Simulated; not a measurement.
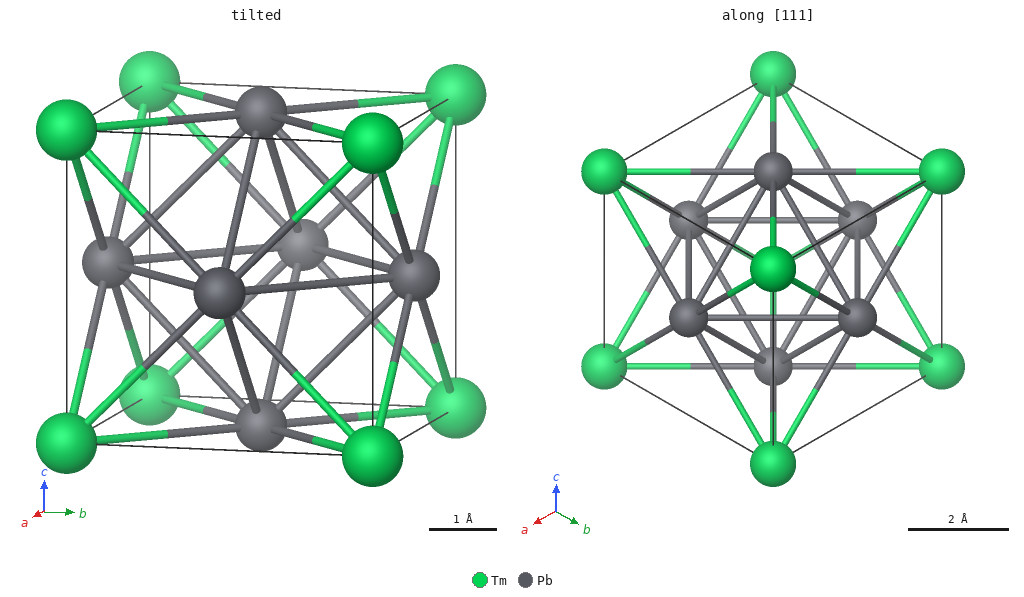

This ball-and-stick model is shown slightly off an axis and along [111]. One conventional unit cell is outlined, and atoms on its boundary appear in each equivalent place.

Summary of the structure:

- The compound is TmPb3.
- Space group: Pm-3m (No. 221). Lattice: primitive cubic.
- Prototype: Cu₃Au (L1₂) type.
- There are 4 atoms in the cell: 1 Tm, 3 Pb.
- The Tm atoms are each bonded to twelve Pb in a cuboctahedral arrangement at about 3.4 Å. Each Pb atom is coordinated by eight Pb and four Tm in a cuboctahedral arrangement (about 3.4 Å to Pb, 3.4 Å to Tm).
- The bonds build a three-dimensional framework.

Provenance: a structure type known for this compound. Earlier steps of the study, as a rule a relaxation of our own, may have changed the cell and positions, so they can lie some per cent off the listed ones. It was set up as input for a calculation with the program.

The PBEsol+U single point with spin-orbit coupling behind this (4 atoms in its input) was stopped at its time limit after 8.7 min of wall time on 4 threads of Arm Neoverse V1, with a peak memory of 1.9 GiB. The host was shared, so the time is rough. The program was a development build.
